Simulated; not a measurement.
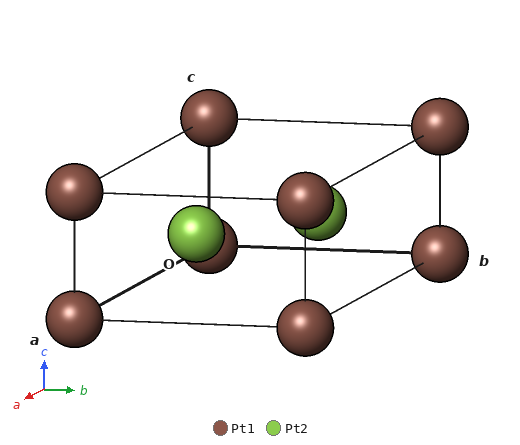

Crystal: Pt, the input geometry of an electronic-structure calculation (not necessarily at equilibrium); the starting structure was generated, so it need not be a known form of this composition. One unit cell; atoms that symmetry makes equivalent share a colour (atoms on faces, edges and corners are repeated). All values are computed from the atomic coordinates in the standard setting (tolerance 0.002 Å).

a = 4.553 Å, b = 4.553 Å, c = 2.715 Å, α = 90.00°, β = 90.00°, γ = 120.00°; space group No. 191, P6/mmm.

One atom of each site: Pt1 (0, 0, 0); Pt2 (1/3, 2/3, 1/2).

Q: Give the multiplicity, Wyckoff letter and site symmetry of each site.

A:
```tsv
site	Wyckoff	symmetry
Pt1	1a	6/mmm
Pt2	2d	-6m2
```

Q: How many free positional parameters does the structure have?

A: 0: Pt1 0, Pt2 0.

The calculation behind this (3 atoms in its input) took 6 s on 2 threads of AMD EPYC 7R43 (Zen 3). The host was shared, and the program was a development build.
